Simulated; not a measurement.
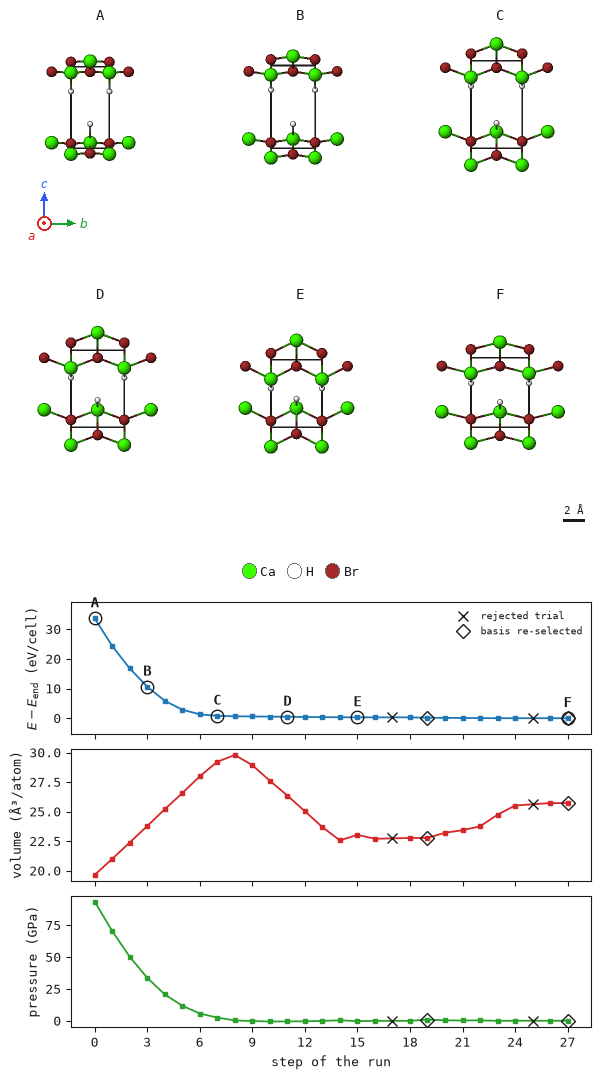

Frames of a relaxation of solid CaHBr (built on the AlClO type) (coarse preliminary run), marked on the history of the run. The picture is a ball-and-stick view of the cell of the calculation, seen along the a axis.

Case: AlClO type (Pmmn, No. 59).

All numbers below come from DFT PBE, scalar-relativistic, plane waves, PAW. (plane-wave cutoff 420 eV; k-point mesh 4 × 4 × 2; occupations gaussian; smearing width 0.1 eV; no spin polarisation; cell and atoms relaxed; force threshold 0.04 eV/Å; at most 70 steps)

**What happens along the run?**

The largest moves relative to the cell, 1.07 Å, are those of Ca atoms. Largest moves by element: Ca 1.07 Å, H 0.44 Å, Br 0.41 Å. Cell: a 3.811 → 3.866 Å (+1.4 %), b 3.821 → 5.770 Å (+51.0 %), c 8.097 → 6.920 Å (−14.5 %). Volume +30.9 %. Among the contacts that change: Ca–Ca 2.927 → 4.661 Å, Br–Ca 1.912 → 2.976 Å, Br–Br 2.868 → 3.843 Å, Br–Ca 2.177 → 3.064 Å. Bond angles that change, for instance: Ca–Br–Ca 122.2° → 78.2°, Br–Ca–Br 122.2° → 78.2°, Br–Ca–Br 175.1° → 151.5°. The space group stays Pmmn (No. 59). Over 23 accepted moves (27 points after the start) the energy falls by 33.673 eV per cell of the calculation. Largest force component: 12 eV/Å at the start, 0.032 eV/Å at the end. The pressure goes from 93.57 to 0.13 GPa. The line search rejected the trial steps at points 17, 25 of the run, counted from 0. The SCF was repeated twice at an unchanged geometry on a basis and grid sized afresh for the cell, which shifted the energy by 0.128 eV per cell of the calculation at most. From step 0 to 3: Ca atoms move most (0.36 Å), volume +21.0 %, energy −23.029 eV per cell of the calculation. From step 3 to 7: Ca atoms move most (0.67 Å), volume +22.9 %, energy −9.824 eV per cell of the calculation. From step 7 to 11: H atoms move most (0.50 Å), volume −9.8 %, energy −0.330 eV per cell of the calculation. From step 11 to 15: H atoms move most (0.46 Å), volume −12.6 %, energy −0.187 eV per cell of the calculation. From step 15 to 27: Ca atoms move most (0.43 Å), volume +11.7 %, energy −0.304 eV per cell of the calculation.

| step | E − E(0), meV/atom | largest force component, eV/Å | pressure, GPa | volume, Å³/atom | note |
| --- | --- | --- | --- | --- | --- |
| 0 | 0.00 | 12.1695 | 93.57 | 19.653 |  |
| 1 | -1550.70 | 10.0596 | 70.48 | 21.004 |  |
| 2 | -2812.74 | 8.5665 | 50.33 | 22.389 |  |
| 3 | -3838.12 | 6.9128 | 33.80 | 23.783 |  |
| 4 | -4631.54 | 4.9535 | 20.77 | 25.203 |  |
| 5 | -5130.21 | 3.0025 | 11.91 | 26.567 |  |
| 6 | -5394.19 | 1.1436 | 5.80 | 27.988 |  |
| 7 | -5475.49 | 0.4388 | 2.60 | 29.222 |  |
| 8 | -5503.45 | 0.1406 | 0.37 | 29.795 |  |
| 9 | -5512.63 | 0.0770 | -0.13 | 28.935 |  |
| 10 | -5520.69 | 0.0382 | -0.46 | 27.616 |  |
| 11 | -5530.41 | 0.0378 | -0.42 | 26.363 |  |
| 12 | -5541.63 | 0.0756 | -0.30 | 25.038 |  |
| 13 | -5552.08 | 0.0929 | -0.03 | 23.690 |  |
| 14 | -5558.16 | 0.1431 | 0.49 | 22.569 |  |
| 15 | -5561.52 | 0.0721 | -0.21 | 23.038 |  |
| 16 | -5562.11 | 0.0418 | 0.04 | 22.704 |  |
| 17 | -5562.07 | 0.0515 | 0.10 | 22.810 | rejected |
| 18 | -5562.21 | 0.0090 | 0.02 | 22.774 |  |
| 19 | -5583.48 | 0.0067 | 1.00 | 22.774 | same geometry, new basis |
| 20 | -5589.16 | 0.0749 | 0.43 | 23.218 |  |
| 21 | -5597.25 | 0.0642 | 0.32 | 23.428 |  |
| 22 | -5604.69 | 0.0560 | 0.40 | 23.760 |  |
| 23 | -5609.05 | 0.0533 | 0.03 | 24.738 |  |
| 24 | -5610.36 | 0.0364 | 0.14 | 25.518 |  |
| 25 | -5609.98 | 0.1231 | 0.05 | 25.658 | rejected |
| 26 | -5610.81 | 0.0323 | 0.10 | 25.726 |  |
| 27 | -5612.24 | 0.0322 | 0.13 | 25.726 | same geometry, new basis |

Limits of the set-up: layers or molecules are held without a dispersion correction, so any spacing between them is unreliable.

Timing: a run of the PBE cell relaxation behind this (6 atoms in its input) took 1.8 min of wall time on one thread of Arm Neoverse V1, with a peak memory of 0.38 GiB. The command was `dft run input.yaml --threads 1 --pin off --max-ram 2560MiB --backend cpu --events-out ev --progress --plain --runs-dir out`. The host was shared, so the time is rough. The program was a development build.
